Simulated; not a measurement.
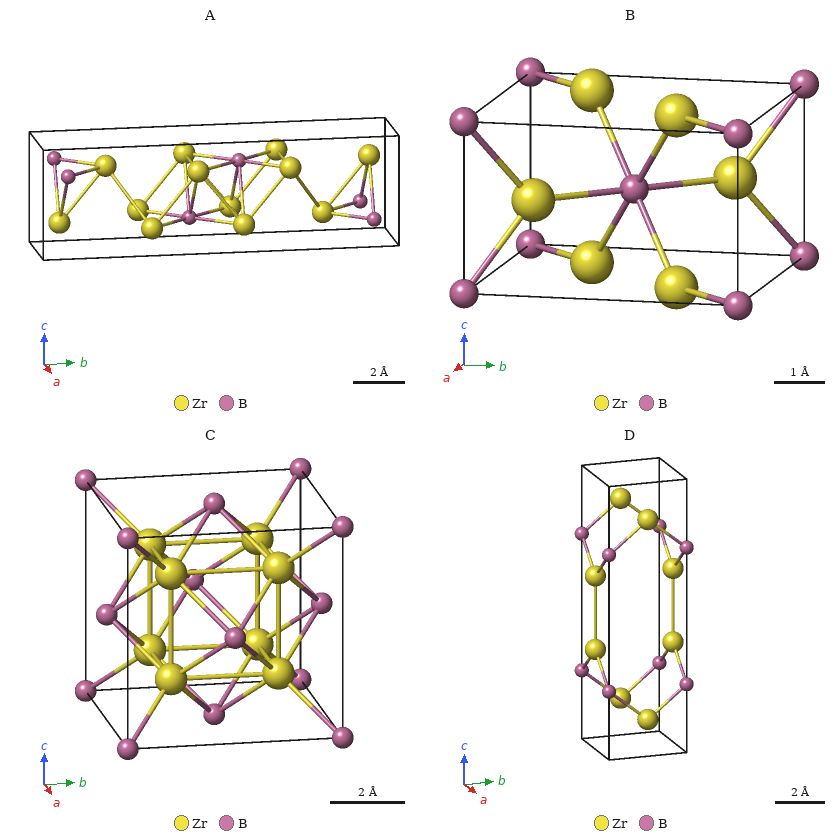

Four structures of Zr2B, each relaxed to rest (conventional cells in solid outline, small ones repeated, each panel with its own scale). Method: DFT PBE, scalar-relativistic, plane waves, PAW, without spin polarisation.

What are the structures shown?

Answer. A: 12 atoms a cell on a base-centred orthorhombic lattice, Cmcm; B: 6 atoms a cell on a primitive tetragonal lattice, P4_2/mnm; C: antifluorite, Fm-3m; D: 6 atoms a cell on a primitive tetragonal lattice, P4_2/mmc.

Rank them by energy, lowest first.

Answer. B, then C (+60 meV/atom), A (+254 meV/atom) and D (+1023 meV/atom), energies at zero smearing.

Collect the results in a table.

Answer.
| panel | structure | E − E(lowest) (meV/atom) | volume (Å³/atom) | gap (eV) |
| --- | --- | --- | --- | --- |
| B | P4_2/mnm | 0 | 18.9 | metal |
| C | Fm-3m | 60 | 17.4 | metal |
| A | Cmcm | 254 | 17.3 | metal |
| D | P4_2/mmc | 1023 | 22.9 | metal |

Some of these may be structure types tried for this composition rather than known phases, and the most stable form need not be among them. Gaps are taken on the k-mesh, the band path or extra points of each run.

Timing: 4 timed runs behind this (PBE cell relaxation; inputs of 3 to 6 atoms) took 41 s to 8.6 min of wall time each, on one thread of Intel Xeon Platinum 8259CL (Skylake/Cascade Lake), where recorded. Some hosts were shared, and the program was a development build.
